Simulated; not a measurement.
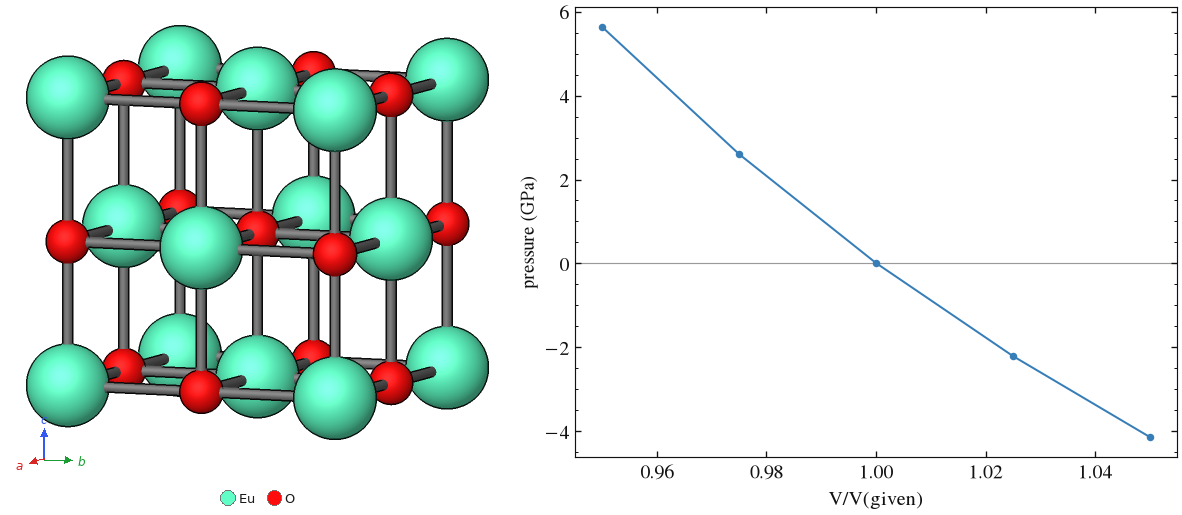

The figure shows the pressure against V/V(given) for EuO, space group Fm-3m (No. 225) (cell built by us, not taken from a database). The conventional cell is drawn beside the plot.

Cell as given: a = 3.579 Å, b = 3.579 Å, c = 3.579 Å, α = 60.00°, β = 60.00°, γ = 60.00°; 2 atoms.

Calculation: periodic Kohn-Sham DFT of a crystal at fixed atoms, scaled to the stated factor times the given cell; pressure positive in compression. Level: PBE, collinear spin. The state reached is ferromagnetic.

- method: frozen-core PAW
- relativity: scalar
- k mesh: 14×14×14
- occupations: Fermi–Dirac
- smearing width: 0.05 eV
- wave cutoff: 420 eV
- PAW set: soft_2

V(given) is 16.20 Å³/atom.

How does the pressure vary with V/V(given)?

Answer. It falls from 5.633 GPa at V/V(given) 0.950 to −4.134 GPa at 1.050, and changes sign near 1.000.

What does the calculation give for the volume at zero pressure from a fit of the pressures?

Answer. 16.2 Å³/atom.

Keep in mind: no spin-orbit coupling on heavy atoms; open f shell, the state may not be the lowest; semilocal functional can close the gap of open d or f salts.

The computed values:

| V/V(given) | pressure (GPa) |
| --- | --- |
| 0.950 | 5.633 |
| 0.975 | 2.604 |
| 1.000 | 0.011 |
| 1.025 | −2.205 |
| 1.050 | −4.134 |

Run times: 5 timed runs behind this (inputs of 2 atoms) needed 11 to 21 s of wall time each (median 12 s), on one thread (processor not recorded). The program was a development build.
